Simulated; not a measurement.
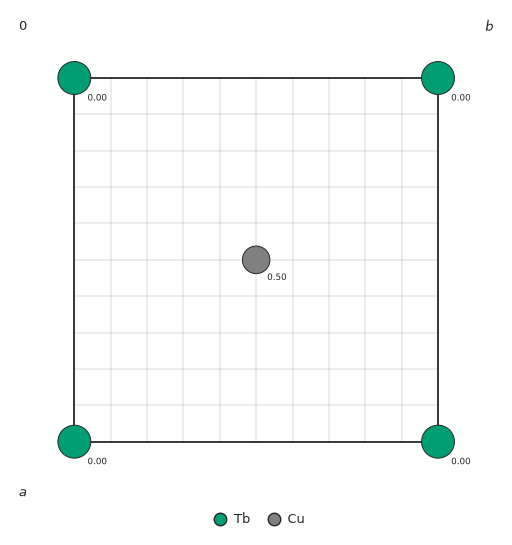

Plan of a unit cell projected along c (a down the page, b across); the numbers are heights as fractions of c, and atoms on the cell's edges are repeated. The grid marks tenths of a and b. Source: the end point of a relaxation at fixed volume with DFT PBE, scalar-relativistic, plane waves, PAW. Geometry calculated from the standardised cell; symmetry tolerance 0.002 Å.

a = 3.452 Å, b = 3.452 Å, c = 3.447 Å, α = 90.00°, β = 90.00°, γ = 90.00°.

What does the cell contain?

1 Tb, 1 Cu: TbCu, Z = 1.

Give the fractional coordinates of all atoms, to two places.

| atom | x | y | z |
| --- | --- | --- | --- |
| Tb | 0.00 | 0.00 | 0.00 |
| Cu | 0.50 | 0.50 | 0.50 |

Time and hardware: the PBE fixed-volume relaxation behind this (2 atoms in its input) took 4.1 min of wall time on 2 threads (processor not recorded). The program was a development build.
